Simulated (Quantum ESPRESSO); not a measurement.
**BN: relaxation of cell and atoms (part 2 of 2)**

The same run, continued: BN (F-43m, 2 atoms in the cell); Kohn-Sham DFT of a periodic cell, PBE, SSSP 1.3 efficiency PBE, no spin polarisation (Quantum ESPRESSO 7.5); cutoff 816.34 eV, 16×16×16 k-mesh, fixed occupations. 

Geometry of the input (Å; fractional positions):
```
0.0000  1.8075  1.8075
1.8075  0.0000  1.8075
1.8075  1.8075  0.0000
B  0.0000  0.0000  0.0000
N  0.2500  0.2500  0.2500
```

**What the program printed, continued**
```
     iteration #  4     ecut=    60.00 Ry     beta= 0.50
     Davidson diagonalization with overlap
     ethr =  1.03E-09,  avg # of iterations =  2.0

     total energy              =     -26.74827485 Ry
     estimated scf accuracy    <          4.1E-09 Ry

     iteration #  5     ecut=    60.00 Ry     beta= 0.50
     Davidson diagonalization with overlap
     ethr =  5.15E-11,  avg # of iterations =  2.1

     total energy              =     -26.74827485 Ry
     estimated scf accuracy    <          2.1E-10 Ry

     iteration #  6     ecut=    60.00 Ry     beta= 0.50
     Davidson diagonalization with overlap
     ethr =  2.59E-12,  avg # of iterations =  3.5

     total energy              =     -26.74827485 Ry
     estimated scf accuracy    <          2.2E-11 Ry

     iteration #  7     ecut=    60.00 Ry     beta= 0.50
     Davidson diagonalization with overlap
     ethr =  2.73E-13,  avg # of iterations =  2.0

     total energy              =     -26.74827485 Ry
     estimated scf accuracy    <          6.2E-12 Ry

     iteration #  8     ecut=    60.00 Ry     beta= 0.50
     Davidson diagonalization with overlap
     ethr =  1.00E-13,  avg # of iterations =  1.1

     End of self-consistent calculation

     Number of k-points >= 100: set verbosity='high' to print the bands.

     highest occupied, lowest unoccupied level (ev):    12.9210   17.5145

!    total energy              =     -26.74827485 Ry
     estimated scf accuracy    <          3.2E-14 Ry

     The total energy is the sum of the following terms:
     one-electron contribution =       5.90953337 Ry
     hartree contribution      =       3.41021776 Ry
     xc contribution           =      -8.77836101 Ry
     ewald contribution        =     -27.28966497 Ry

     convergence has been achieved in   8 iterations

     Forces acting on atoms (cartesian axes, Ry/au):

     atom    1 type  1   force =     0.00000000    0.00000000    0.00000000
     atom    2 type  2   force =     0.00000000    0.00000000    0.00000000

     Total force =     0.000000     Total SCF correction =     0.000000

     Computing stress (Cartesian axis) and pressure

          total   stress  (Ry/bohr**3)                   (kbar)     P=      505.87
   0.00343881  -0.00000000  -0.00000000          505.87       -0.00       -0.00
  -0.00000000   0.00343881   0.00000000           -0.00      505.87        0.00
  -0.00000000   0.00000000   0.00343881           -0.00        0.00      505.87

     Energy error            =      8.8E-05 Ry
     Gradient error          =      0.0E+00 Ry/Bohr
     Cell gradient error     =      5.9E+00 kbar

     number of scf cycles    =   4
     number of bfgs steps    =   2

     enthalpy           old  =     -26.5045762567 Ry
     enthalpy           new  =     -26.5046646733 Ry

     CASE: enthalpy          _new < enthalpy          _old

     new trust radius        =       0.0006092939 bohr
     new conv_thr            =            4.0E-12 Ry

     new unit-cell volume =     71.74999 a.u.^3 (    10.63225 Ang^3 )
     density =      3.87591 g/cm^3

CELL_PARAMETERS (angstrom)
  -0.000000000   1.745279883   1.745279883
   1.745279883  -0.000000000   1.745279883
   1.745279883   1.745279883   0.000000000

ATOMIC_POSITIONS (crystal)
B                0.0000000000       -0.0000000000       -0.0000000000
N                0.2500000000        0.2500000000        0.2500000000

     NEW-OLD atomic charge density approx. for the potential
     New effective cutoffs (rho, wfc):  511.74   64.35

     Self-consistent Calculation

     iteration #  1     ecut=    60.00 Ry     beta= 0.50
     Davidson diagonalization with overlap
     ethr =  1.00E-06,  avg # of iterations =  2.0

     Threshold (ethr) on eigenvalues was too large:
     Diagonalizing with lowered threshold

     Davidson diagonalization with overlap
     ethr =  1.91E-09,  avg # of iterations =  2.0

     total energy              =     -26.74853945 Ry
     estimated scf accuracy    <       0.00000012 Ry

     iteration #  2     ecut=    60.00 Ry     beta= 0.50
     Davidson diagonalization with overlap
     ethr =  1.50E-09,  avg # of iterations =  1.4

     total energy              =     -26.74853946 Ry
     estimated scf accuracy    <       0.00000002 Ry

     iteration #  3     ecut=    60.00 Ry     beta= 0.50
     Davidson diagonalization with overlap
     ethr =  2.14E-10,  avg # of iterations =  1.9

     total energy              =     -26.74853946 Ry
     estimated scf accuracy    <          1.4E-09 Ry

     iteration #  4     ecut=    60.00 Ry     beta= 0.50
     Davidson diagonalization with overlap
     ethr =  1.70E-11,  avg # of iterations =  2.0

     total energy              =     -26.74853946 Ry
     estimated scf accuracy    <          4.2E-11 Ry

     iteration #  5     ecut=    60.00 Ry     beta= 0.50
     Davidson diagonalization with overlap
     ethr =  5.23E-13,  avg # of iterations =  2.6

     End of self-consistent calculation

     Number of k-points >= 100: set verbosity='high' to print the bands.

     highest occupied, lowest unoccupied level (ev):    12.9021   17.4946

!    total energy              =     -26.74853946 Ry
     estimated scf accuracy    <          8.4E-13 Ry

     The total energy is the sum of the following terms:
     one-electron contribution =       5.89575191 Ry
     hartree contribution      =       3.41219085 Ry
     xc contribution           =      -8.77663388 Ry
     ewald contribution        =     -27.27984834 Ry

     convergence has been achieved in   5 iterations

     Forces acting on atoms (cartesian axes, Ry/au):

     atom    1 type  1   force =     0.00000000    0.00000000    0.00000000
     atom    2 type  2   force =    -0.00000000   -0.00000000    0.00000000

     Total force =     0.000000     Total SCF correction =     0.000000

     Computing stress (Cartesian axis) and pressure

          total   stress  (Ry/bohr**3)                   (kbar)     P=      499.95
   0.00339856  -0.00000000   0.00000000          499.95       -0.00        0.00
   0.00000000   0.00339856   0.00000000            0.00      499.95        0.00
  -0.00000000   0.00000000   0.00339856           -0.00        0.00      499.95

     Energy error            =      1.5E-06 Ry
     Gradient error          =      4.8E-32 Ry/Bohr
     Cell gradient error     =      5.4E-02 kbar

     bfgs converged in   5 scf cycles and   3 bfgs steps
     (criteria: energy <  1.0E-05 Ry, force <  4.0E-04 Ry/Bohr, cell <  3.0E-01 kbar)

     End of BFGS Geometry Optimization

     Final enthalpy           =     -26.5046662009 Ry

     File ./tmp/pwscf.bfgs deleted, as requested
Begin final coordinates
     new unit-cell volume =     71.74999 a.u.^3 (    10.63225 Ang^3 )
     density =      3.87591 g/cm^3

CELL_PARAMETERS (angstrom)
  -0.000000000   1.745279883   1.745279883
   1.745279883  -0.000000000   1.745279883
   1.745279883   1.745279883   0.000000000

ATOMIC_POSITIONS (crystal)
B                0.0000000000       -0.0000000000       -0.0000000000
N                0.2500000000        0.2500000000        0.2500000000
End final coordinates

     Final scf calculation at the relaxed structure.
     The G-vectors are recalculated for the final unit cell
     Results may differ from those at the preceding step.

     G-vector sticks info
     --------------------
     sticks:   dense  smooth     PW     G-vecs:    dense   smooth      PW
     Sum         721     361    121                12675     4573     893

     Using Slab Decomposition

     bravais-lattice index     =            0
     lattice parameter (alat)  =       4.8305  a.u.
     unit-cell volume          =      71.7500 (a.u.)^3
     number of atoms/cell      =            2
     number of atomic types    =            2
     number of electrons       =         8.00
     number of Kohn-Sham states=            9
     kinetic-energy cutoff     =      60.0000  Ry
     charge density cutoff     =     480.0000  Ry
     scf convergence threshold =      4.0E-12
     mixing beta               =       0.5000
     number of iterations used =            8  plain     mixing
     press convergence thresh. =      3.0E-01
     Exchange-correlation= PBE
                           (   1   4   3   4   0   0   0)

     celldm(1)=   4.830501  celldm(2)=   0.000000  celldm(3)=   0.000000
     celldm(4)=   0.000000  celldm(5)=   0.000000  celldm(6)=   0.000000

     crystal axes: (cart. coord. in units of alat)
               a(1) = (  -0.000000   0.682766   0.682766 )
               a(2) = (   0.682766  -0.000000   0.682766 )
               a(3) = (   0.682766   0.682766   0.000000 )

     reciprocal axes: (cart. coord. in units 2 pi/alat)
               b(1) = ( -0.732315  0.732315  0.732315 )
               b(2) = (  0.732315 -0.732315  0.732315 )
               b(3) = (  0.732315  0.732315 -0.732315 )

     PseudoPot. # 1 for B  read from file:
     b_pbe_v1.4.uspp.F.UPF
     Pseudo is Ultrasoft + core correction, Zval =  3.0
     Generated by new atomic code, or converted to UPF format
     Using radial grid of  781 points,  4 beta functions with:
                l(1) =   0
                l(2) =   0
                l(3) =   1
                l(4) =   1
     Q(r) pseudized with  8 coefficients,  rinner =    1.100   1.100   1.100

     PseudoPot. # 2 for N  read from file:
     N.pbe-n-radius_5.UPF
     Pseudo is Ultrasoft + core correction, Zval =  5.0
     Generated using "atomic" code by A. Dal Corso  v.5.1
     Using radial grid of 1085 points,  4 beta functions with:
                l(1) =   0
                l(2) =   0
                l(3) =   1
                l(4) =   1
     Q(r) pseudized with 0 coefficients

     atomic species   valence    mass     pseudopotential
     B                 3.00    10.81000     B ( 1.00)
     N                 5.00    14.00700     N ( 1.00)

     24 Sym. Ops. (no inversion) found

   Cartesian axes

     site n.     atom                  positions (alat units)
         1        B      tau(   1) = (  -0.0000000   0.0000000   0.0000000  )
         2        N      tau(   2) = (   0.3413829   0.3413829   0.3413829  )

     number of k points=   145

     Number of k-points >= 100: set verbosity='high' to print them.

     Dense  grid:    12675 G-vectors     FFT dimensions: (  36,  36,  36)

     Smooth grid:     4573 G-vectors     FFT dimensions: (  24,  24,  24)

     Initial potential from superposition of free atoms

     starting charge       7.9997, renormalised to       8.0000
     Starting wfcs are    8 randomized atomic wfcs +    1 random wfcs

     Self-consistent Calculation

     iteration #  1     ecut=    60.00 Ry     beta= 0.50
     Davidson diagonalization with overlap
     c_bands:  1 eigenvalues not converged
     c_bands:  1 eigenvalues not converged
     c_bands:  1 eigenvalues not converged
     c_bands:  1 eigenvalues not converged
     c_bands:  1 eigenvalues not converged
     c_bands:  1 eigenvalues not converged
     ethr =  1.00E-06,  avg # of iterations = 12.5

     total energy              =     -26.70986017 Ry
     estimated scf accuracy    <       0.23704853 Ry

     iteration #  2     ecut=    60.00 Ry     beta= 0.50
     Davidson diagonalization with overlap
     ethr =  2.96E-03,  avg # of iterations =  1.0

     total energy              =     -26.74596521 Ry
     estimated scf accuracy    <       0.01969211 Ry

     iteration #  3     ecut=    60.00 Ry     beta= 0.50
     Davidson diagonalization with overlap
     ethr =  2.46E-04,  avg # of iterations =  1.6

     total energy              =     -26.74791208 Ry
     estimated scf accuracy    <       0.00311027 Ry

     iteration #  4     ecut=    60.00 Ry     beta= 0.50
     Davidson diagonalization with overlap
     ethr =  3.89E-05,  avg # of iterations =  1.6

     total energy              =     -26.74824390 Ry
     estimated scf accuracy    <       0.00005017 Ry

     iteration #  5     ecut=    60.00 Ry     beta= 0.50
     Davidson diagonalization with overlap
     ethr =  6.27E-07,  avg # of iterations =  3.2

     total energy              =     -26.74827207 Ry
     estimated scf accuracy    <       0.00001996 Ry

     iteration #  6     ecut=    60.00 Ry     beta= 0.50
     Davidson diagonalization with overlap
     ethr =  2.50E-07,  avg # of iterations =  1.1

     total energy              =     -26.74827625 Ry
     estimated scf accuracy    <       0.00000005 Ry

     iteration #  7     ecut=    60.00 Ry     beta= 0.50
     Davidson diagonalization with overlap
     ethr =  6.66E-10,  avg # of iterations =  3.9

     total energy              =     -26.74827641 Ry
     estimated scf accuracy    <       0.00000002 Ry

     iteration #  8     ecut=    60.00 Ry     beta= 0.50
     Davidson diagonalization with overlap
     ethr =  2.02E-10,  avg # of iterations =  1.0

     total energy              =     -26.74827640 Ry
     estimated scf accuracy    <          7.2E-09 Ry

     iteration #  9     ecut=    60.00 Ry     beta= 0.50
     Davidson diagonalization with overlap
     ethr =  9.02E-11,  avg # of iterations =  1.1

     total energy              =     -26.74827641 Ry
     estimated scf accuracy    <          8.0E-11 Ry

     iteration # 10     ecut=    60.00 Ry     beta= 0.50
     Davidson diagonalization with overlap
     ethr =  9.94E-13,  avg # of iterations =  3.3

     total energy              =     -26.74827641 Ry
     estimated scf accuracy    <          1.3E-11 Ry

     iteration # 11     ecut=    60.00 Ry     beta= 0.50
     Davidson diagonalization with overlap
     ethr =  1.62E-13,  avg # of iterations =  1.2

     End of self-consistent calculation

     Number of k-points >= 100: set verbosity='high' to print the bands.

     highest occupied, lowest unoccupied level (ev):    12.9024   17.4945

!    total energy              =     -26.74827641 Ry
     estimated scf accuracy    <          1.6E-13 Ry

     The total energy is the sum of the following terms:
     one-electron contribution =       5.89608650 Ry
     hartree contribution      =       3.41214290 Ry
     xc contribution           =      -8.77665746 Ry
     ewald contribution        =     -27.27984834 Ry

     convergence has been achieved in  11 iterations

     Forces acting on atoms (cartesian axes, Ry/au):

     atom    1 type  1   force =    -0.00000000   -0.00000000   -0.00000000
     atom    2 type  2   force =    -0.00000000   -0.00000000    0.00000000

     Total force =     0.000000     Total SCF correction =     0.000000

     Computing stress (Cartesian axis) and pressure

          total   stress  (Ry/bohr**3)                   (kbar)     P=      498.48
   0.00338862   0.00000000  -0.00000000          498.48        0.00       -0.00
   0.00000000   0.00338862  -0.00000000            0.00      498.48       -0.00
  -0.00000000  -0.00000000   0.00338862           -0.00       -0.00      498.48

=------------------------------------------------------------------------------=
   JOB DONE.
=------------------------------------------------------------------------------=
```

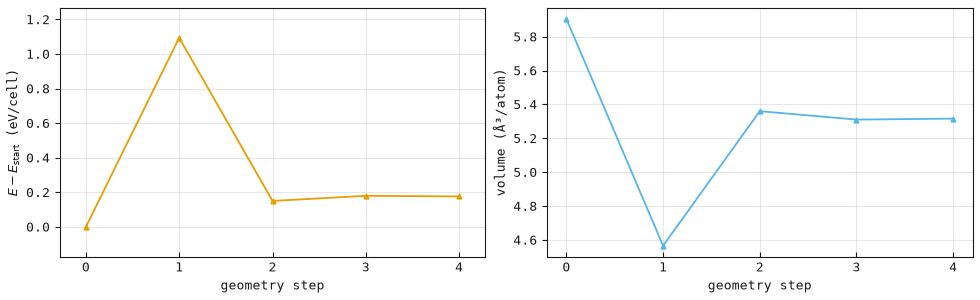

*Progress of the relaxation, step by step (steps are counted from 0).*

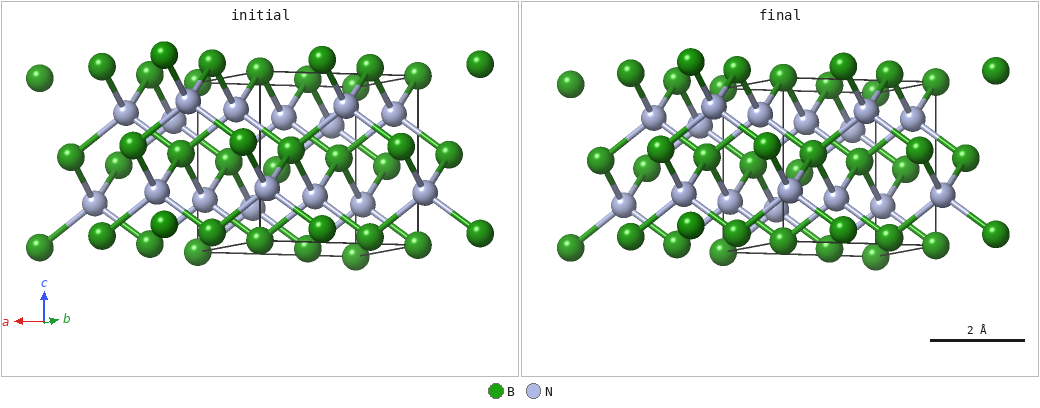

*Before (left) and after (right) the relaxation, at one scale (ball-and-stick view of the cell 4 times as large as that of the calculation, set on its symmetry axes, repeated 2 × 2 × 1, seen at an oblique angle).*

After 4 geometry steps the energy has risen by 0.176 eV per cell of the calculation. All forces vanish by symmetry, so only the cell relaxes. The atoms keep their places relative to the cell (all moves are under 0.005 Å). The drawn cell changes as follows: a = b = c 3.615 → 3.491 Å (−3.4 %); the volume changes by −10.0 %. Distances before and after: B1–N2 1.565 → 1.511 Å. The space group stays F-43m (No. 216). (Atoms are counted from 1 in the order of the input.)

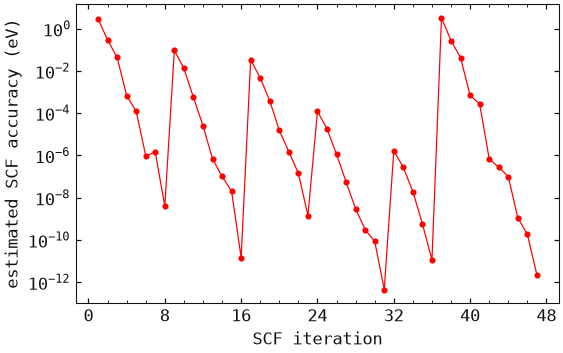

*Convergence of the self-consistent field: estimated SCF accuracy against the iteration.*

The field takes 47 iterations in all.

**Results in brief**

```tsv
quantity	value
outcome	converged
space group (tolerance 0.01 Å)	F-43m (216)
electrons treated	8
free energy	−363.9288 eV
gap on the k-point mesh	4.59 eV
pressure	49.85 GPa
final volume	10.63 Å³
largest force (length of the vector) at the end	under 0.001 eV/Å
final cell	a = 2.468 Å, b = 2.468 Å, c = 2.468 Å, α = 60.00°, β = 60.00°, γ = 60.00°
wall time	54 s
peak memory	0.05 GiB
```

**Notes**

The cell is under a pressure of 50 GPa at this level, so it is not at its volume of zero pressure.

Hardware used: one thread of AMD EPYC 7R43 (Zen 3). The host was shared with other jobs.
